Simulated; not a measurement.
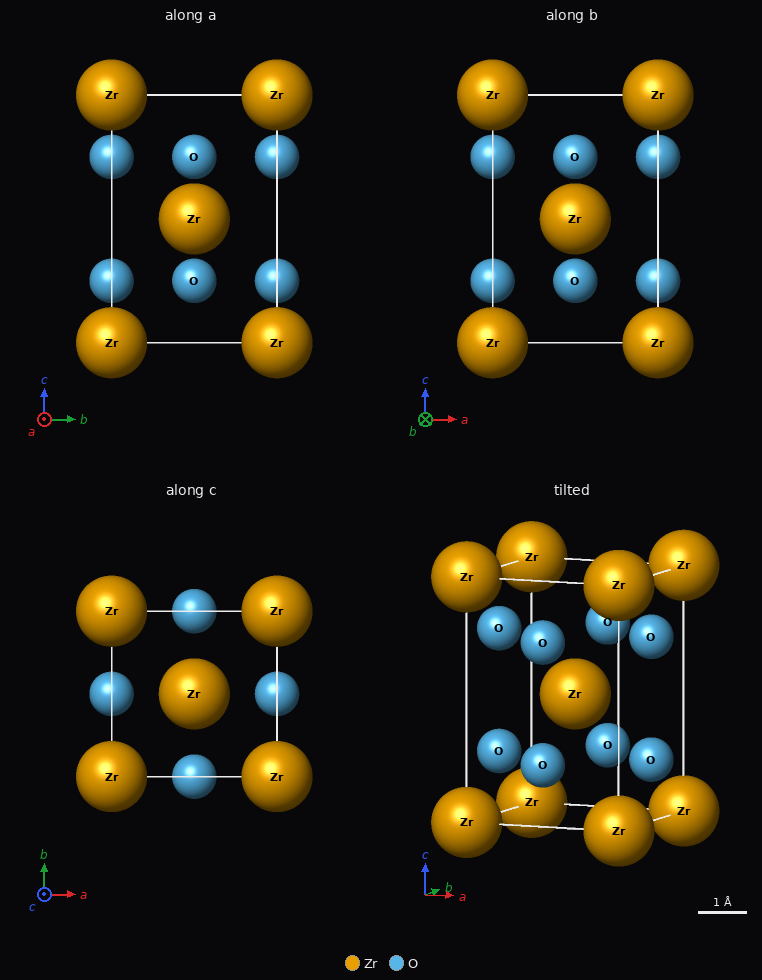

The figure gives a spheres-only picture of the atoms, viewed along the a axis, along the b axis, along the c axis and slightly off an axis. Lines trace the edges of the conventional unit cell.

Lattice parameters: a = 3.455 Å, b = 3.455 Å, c = 5.174 Å, α = 90.00°, β = 90.00°, γ = 90.00°.

Question: Express the structure as a table of Wyckoff sites.

Answer: Space group I4/mmm (No. 139).
```csv
atom,site,x,y,z
Zr,2a,0.0000,0.0000,0.0000
O,4d,0.0000,0.5000,0.2500
```

The initial geometry was a structure type filled with these elements by a generator (whether the compound takes this form wasn't checked). The cell was then strained or its atoms displaced on purpose. A calculation with the program used it as input.

Cost: the run behind this (3 atoms in its input) took 33 s of wall time on 2 threads of AMD EPYC 7R13 (Zen 3), with a peak memory of 1 GiB. The host was shared, so the time is rough. The program was a development build.
